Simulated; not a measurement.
Cell and atoms:

```yaml
crystal:
  lattice:
    - [4.02627, 0.06434, 0.01941]
    - [0.06434, 3.95022, -0.03075]
    - [0.01964, -0.03111, 4.14646]
  atoms:
    - { symbol: Al, position: [0.98781, 0.46692, 0.47000] }
    - { symbol: Al, position: [0.48157, 0.98404, 0.48506] }
    - { symbol: Ti, position: [0.00000, 0.00000, 0.00000] }
    - { symbol: Ti, position: [0.46679, 0.50072, 0.00586] }
```

Q: Summarise the structure in words.

A: The solid is TiAl. Symmetry: P1 (translations only). It is a distorted form of a primitive tetragonal structure, space group P4/mmm (No. 123) within 0.45 Å: CuAu (L1₀) type. One cell contains 2 Ti, 2 Al, 4 atoms in all.

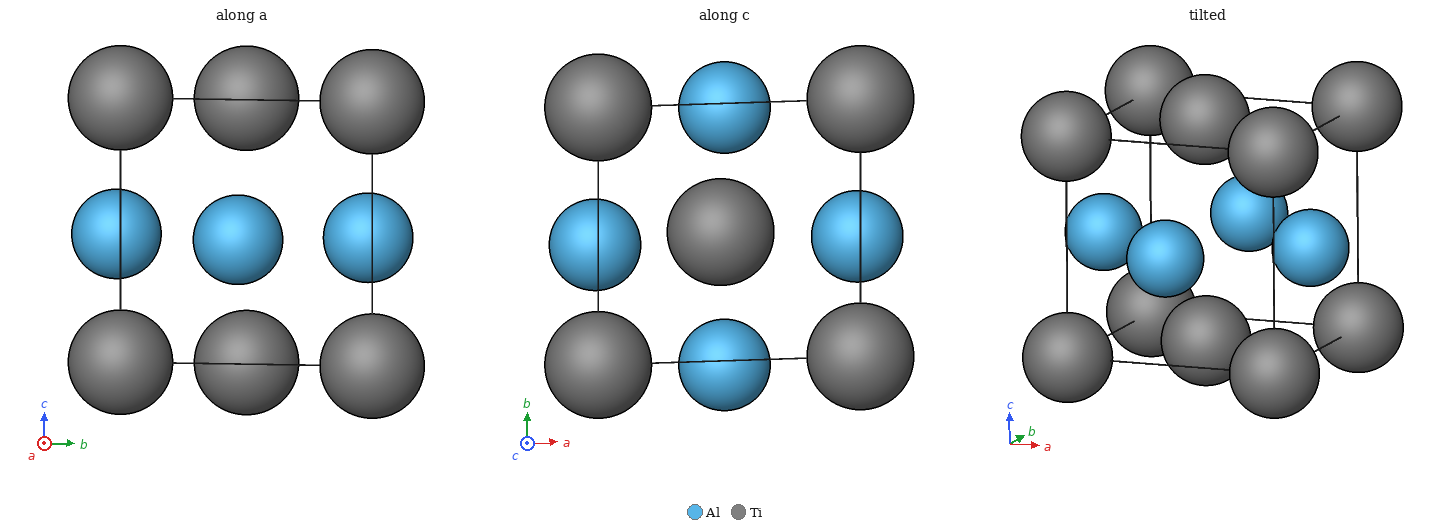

A spheres-only picture of a crystal structure, seen along the a axis, along the c axis and slightly off an axis. Atoms at the boundary of the unit cell (the box) are drawn once for each face, edge or corner they touch.

The geometry is that of a known structure type with the cell strained and the atoms shaken on purpose, without relaxation. It went into a calculation with the program.

At this level of theory the cell isn't at rest (compressed, at 12 GPa and force components up to 1.3 eV/Å), so its distances can differ from those at equilibrium, the more so the softer the solid.

Run time: the run behind this (4 atoms in its input) needed 2.2 min (wall time) on 2 threads (processor not recorded). The program was a development build.
